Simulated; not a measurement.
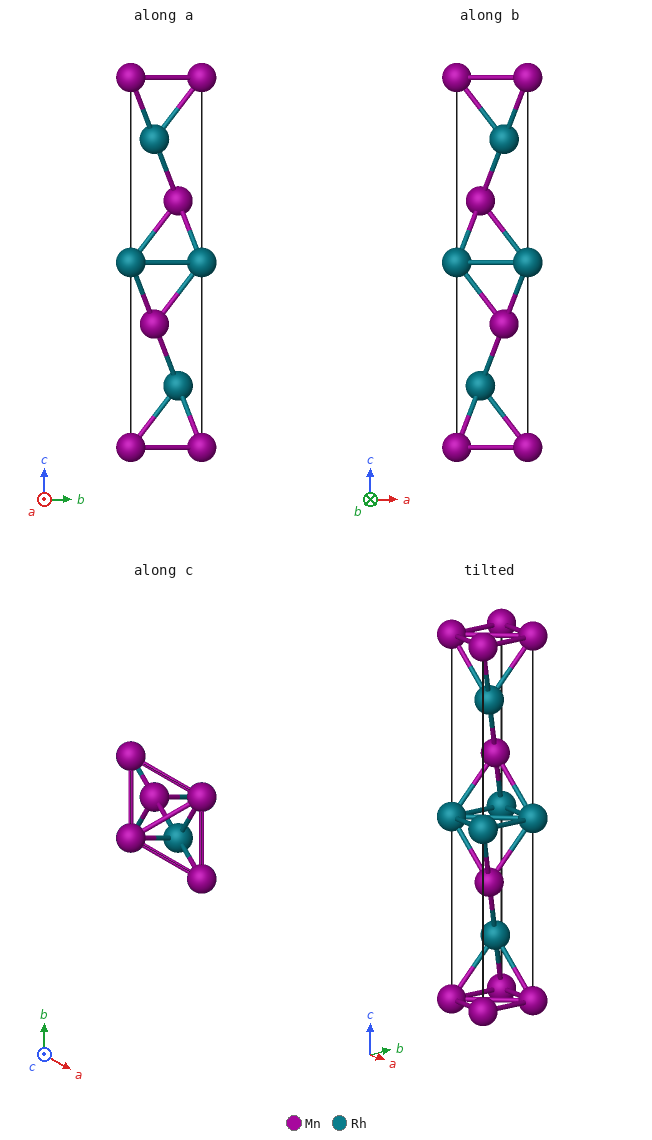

Ball-and-stick representation of a periodic structure, projected along the a axis, along the b axis, along the c axis and slightly off an axis. The parallelepiped is the conventional unit cell.

Lattice parameters: a = 2.7686 Å, b = 2.7686 Å, c = 12.5008 Å, α = 90.000°, β = 90.000°, γ = 120.000°.

Q: Set out the cell and atoms as a CIF with its space group and independent sites.

A:
```cif
data_structure
_symmetry_space_group_name_H-M 'R -3 m :H'
_symmetry_Int_Tables_number 166
_cell_length_a 2.7686
_cell_length_b 2.7686
_cell_length_c 12.5008
_cell_angle_alpha 90.000
_cell_angle_beta 90.000
_cell_angle_gamma 120.000
_cell_volume 82.98
loop_
_atom_site_label
_atom_site_type_symbol
_atom_site_symmetry_multiplicity
_atom_site_Wyckoff_symbol
_atom_site_fract_x
_atom_site_fract_y
_atom_site_fract_z
_atom_site_occupancy
Mn1 Mn 3 a 0.0000 0.0000 0.0000 1
Rh1 Rh 3 b 0.3333 0.6667 0.1667 1
```

Origin of the cell: a textbook structure type filled with these elements (whether it is the usual form wasn't checked). The geometry is the end of a relaxation with DFT PBE, scalar-relativistic, plane waves, PAW.

Timing: the PBE cell relaxation behind this (2 atoms in its input) took 14 min of wall time on one thread of Arm Neoverse V1, with a peak memory of 1.4 GiB. The command was `dft run input.yaml --threads 1 --pin off --max-ram 2560MiB --backend cpu --events-out ev --progress --plain --runs-dir out`. The host was shared with other jobs. The program was a development build.
